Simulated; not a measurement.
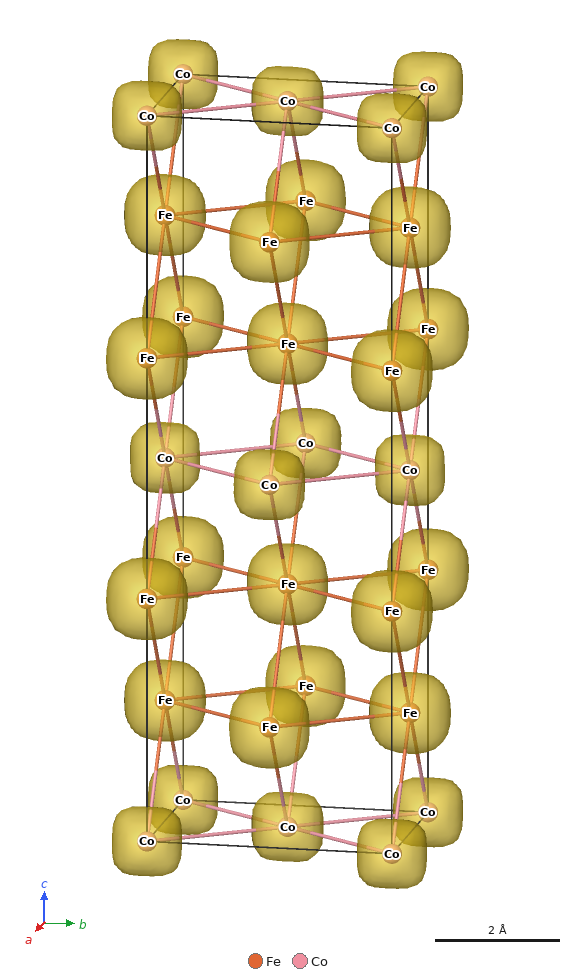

Figure 1: Fe$_{2}$Co. Isosurfaces of the spin density (up minus down) at +0.5 (yellow) and −0.5 e/Å³ (cyan), seen slightly off an axis. Sticks mark near contacts.

Space group Fmmm; a structure generated by program, which may or may not match a known phase; spin-polarised.

Method: DFT PBE, scalar-relativistic, plane waves, PAW.

```yaml
crystal:
  lattice:
    - [2.83662, 0.00000, 0.00000]
    - [0.00000, 4.03791, 0.00000]
    - [0.00000, 0.00000, 12.06504]
  atoms:
    - { symbol: Fe, position: [0.50000, 0.00000, 0.16581] }
    - { symbol: Fe, position: [0.00000, 0.50000, 0.16581] }
    - { symbol: Fe, position: [0.00000, 0.00000, 0.66581] }
    - { symbol: Fe, position: [0.50000, 0.50000, 0.66581] }
    - { symbol: Fe, position: [0.00000, 0.00000, 0.33419] }
    - { symbol: Fe, position: [0.50000, 0.50000, 0.33419] }
    - { symbol: Fe, position: [0.50000, 0.00000, 0.83419] }
    - { symbol: Fe, position: [0.00000, 0.50000, 0.83419] }
    - { symbol: Co, position: [0.00000, 0.00000, 0.00000] }
    - { symbol: Co, position: [0.50000, 0.50000, 0.00000] }
    - { symbol: Co, position: [0.50000, 0.00000, 0.50000] }
    - { symbol: Co, position: [0.00000, 0.50000, 0.50000] }
```

Question: Which atoms carry the moments, and with what signs?

Answer: The largest spin moments sit on Fe: +2.6 μB (×8); Co: +1.9 μB (×4) in one cell of 12 atoms: parallel moments (a ferromagnetic arrangement) in this solution. The cell of the calculation (3 atoms) carries 6.8 μB of net spin moment. Only one sign reaches the isovalue.

Timing: the PBE cell relaxation behind this (3 atoms in its input) took 11 min of wall time on one thread of Intel Xeon 6975P-C (Granite Rapids), with a peak memory of 2.1 GiB. The command was `dft run input.yaml --threads 1 --pin off --max-ram 3072MiB --backend cpu --events-out ev --progress --plain --runs-dir out`. The host was shared, so the time is rough. The program was a development build.
